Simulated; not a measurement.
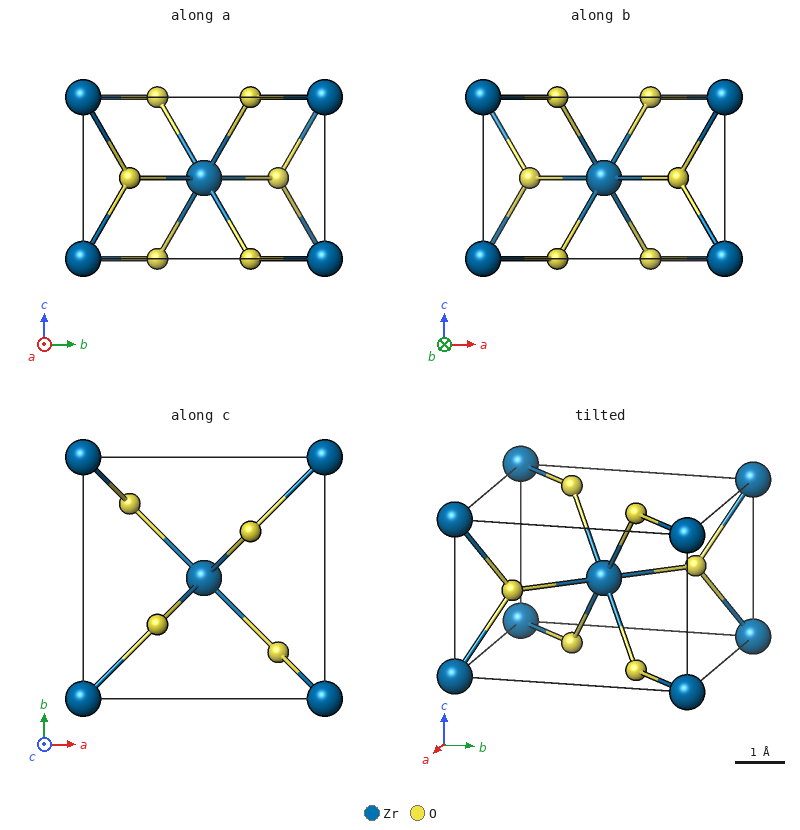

Ball-and-stick drawing of the structure, looking along the a axis, along the b axis, along the c axis and slightly off an axis. The conventional unit cell is drawn as a box.

Lattice parameters: a = 4.9651 Å, b = 4.9651 Å, c = 3.3223 Å, α = 90.000°, β = 90.000°, γ = 90.000°.

**Reconstruct the structure as a CIF with its space group and independent sites, with free fractional coordinates to two decimals.**

```cif
data_structure
_symmetry_space_group_name_H-M 'P 42/m n m'
_symmetry_Int_Tables_number 136
_cell_length_a 4.9651
_cell_length_b 4.9651
_cell_length_c 3.3223
_cell_angle_alpha 90.000
_cell_angle_beta 90.000
_cell_angle_gamma 90.000
_cell_volume 81.90
loop_
_atom_site_label
_atom_site_type_symbol
_atom_site_symmetry_multiplicity
_atom_site_Wyckoff_symbol
_atom_site_fract_x
_atom_site_fract_y
_atom_site_fract_z
_atom_site_occupancy
Zr1 Zr 2 a 0.00 0.00 0.00 1
O1 O 4 f 0.31 0.31 0.00 1
```

Provenance: a structure type filled with these elements by a generator (whether the compound takes this form wasn't checked). The cell was then strained or its atoms displaced on purpose. It was run through an electronic-structure code as a DFT input.

At this level of theory the run's own cell isn't at rest (stretched, at -11 GPa), so its distances can differ from those at equilibrium, the more so the softer the solid.

Timing: the run behind this (6 atoms in its input) took 39 s of wall time on one NVIDIA H100 GPU, with 2 threads of AMD EPYC 7R13 (Zen 3). The host was shared, and the program was a development build.
